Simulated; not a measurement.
Structure (in its standard cell), the end point of a relaxation with DFT, LDA (PW92), plane waves (420 eV) with PAW, scalar-relativistic; the starting structure was generated, so it need not be a known form of this composition:

```
Ti
1.0
     4.45371    0.00000    0.00000
    -2.22685    3.85702    0.00000
     0.00000    0.00000    2.76979
Ti
3
Direct
  0.00000 0.00000 0.00000
  0.33333 0.66667 0.50000
  0.66667 0.33333 0.50000
```

Question: Predict the [210] zone-axis pattern (200 kV, kinematic, B = 0.8 Å²).

Answer: The spots form a rectangular net whose two shortest vectors correspond to d = 2.77 Å and 2.23 Å, 90.0° apart. They are 0 0 1 and 1 -2 0. The pattern has symmetry 2mm. No reflection of this zone is absent.

Strongest reflections with d > 0.80 Å, one of each family (|F|² from tabulated Gaussian fits of the electron scattering factors, times a small damping for the curvature of the Ewald sphere):

```csv
hkl,d (Å),I (strongest = 100)
1 -2 0,2.227,100
0 0 2,1.385,31
1 -2 2,1.176,19
0 0 1,2.770,18
2 -4 0,1.113,16
1 -2 1,1.736,6
```

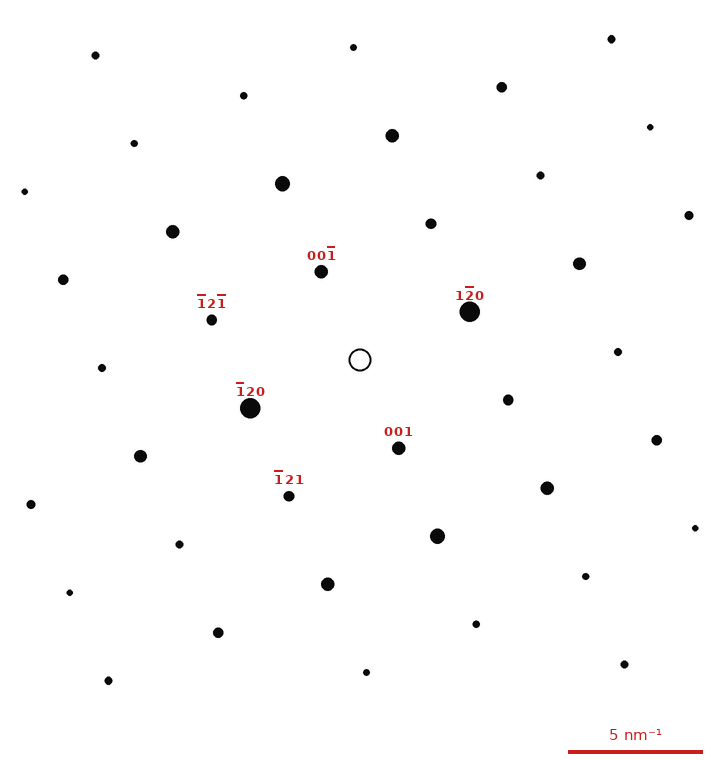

Calculated pattern, seen from the source side with [210] pointing towards the source.

Run time: the run behind this (3 atoms in its input) needed 12 s of wall time on 2 threads (processor not recorded). The program was a development build.
